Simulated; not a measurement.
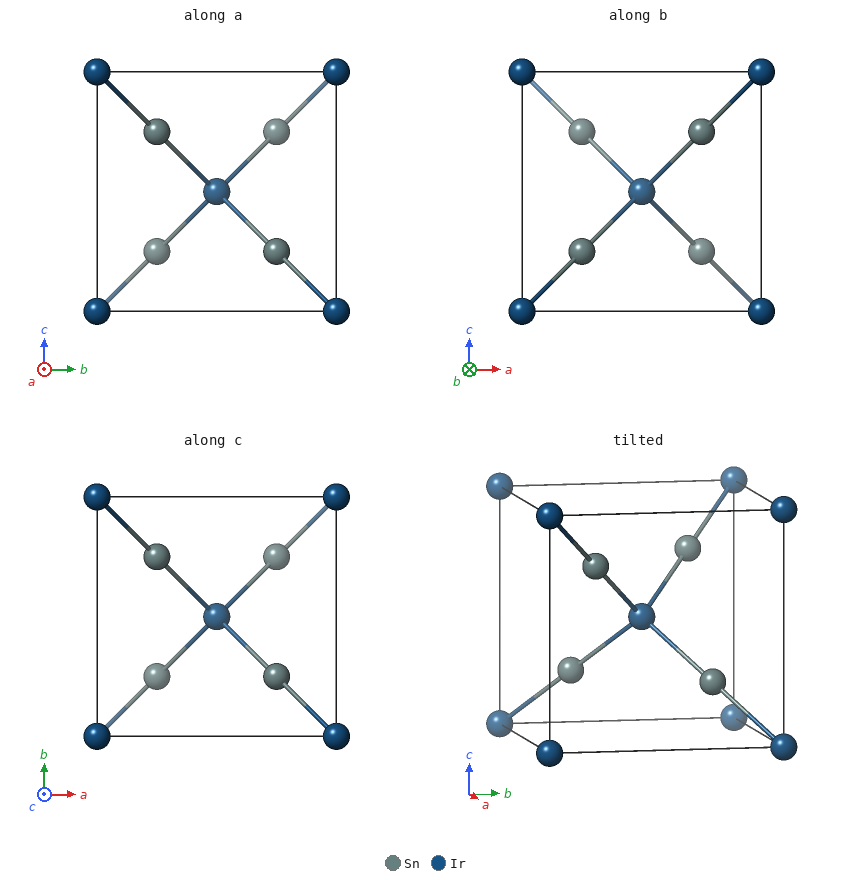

A ball-and-stick rendering, viewed along the a axis, along the b axis, along the c axis and slightly off an axis. The wireframe shows the conventional unit cell.

Lattice parameters: a = 5.7873 Å, b = 5.7873 Å, c = 5.7873 Å, α = 90.000°, β = 90.000°, γ = 90.000°.

Put the structure into a CIF in P1 with every atom of the cell.

```cif
data_structure
_symmetry_space_group_name_H-M 'P 1'
_symmetry_Int_Tables_number 1
_cell_length_a 5.7873
_cell_length_b 5.7873
_cell_length_c 5.7873
_cell_angle_alpha 90.000
_cell_angle_beta 90.000
_cell_angle_gamma 90.000
_cell_volume 193.84
loop_
_atom_site_label
_atom_site_type_symbol
_atom_site_fract_x
_atom_site_fract_y
_atom_site_fract_z
_atom_site_occupancy
Sn1 Sn 0.2500 0.2500 0.2500 1
Sn2 Sn 0.2500 0.7500 0.7500 1
Sn3 Sn 0.7500 0.7500 0.2500 1
Sn4 Sn 0.7500 0.2500 0.7500 1
Ir1 Ir 0.0000 0.0000 0.0000 1
Ir2 Ir 0.5000 0.5000 0.5000 1
```

The structure was taken from a structure type filled with these elements by a generator (whether the compound takes this form wasn't checked). This is the structure after a relaxation with the program, DFT PBE, scalar-relativistic, plane waves, PAW.

Cost: the PBE cell relaxation behind this (6 atoms in its input) took 88 s (wall time) on one thread of Intel Xeon Platinum 8375C (Ice Lake), with a peak memory of 0.65 GiB. Command: `dft run input.yaml --threads 1 --pin off --max-ram 2560MiB --backend cpu --events-out ev --progress --plain --runs-dir out`. The host was shared with other jobs. The program was a development build.
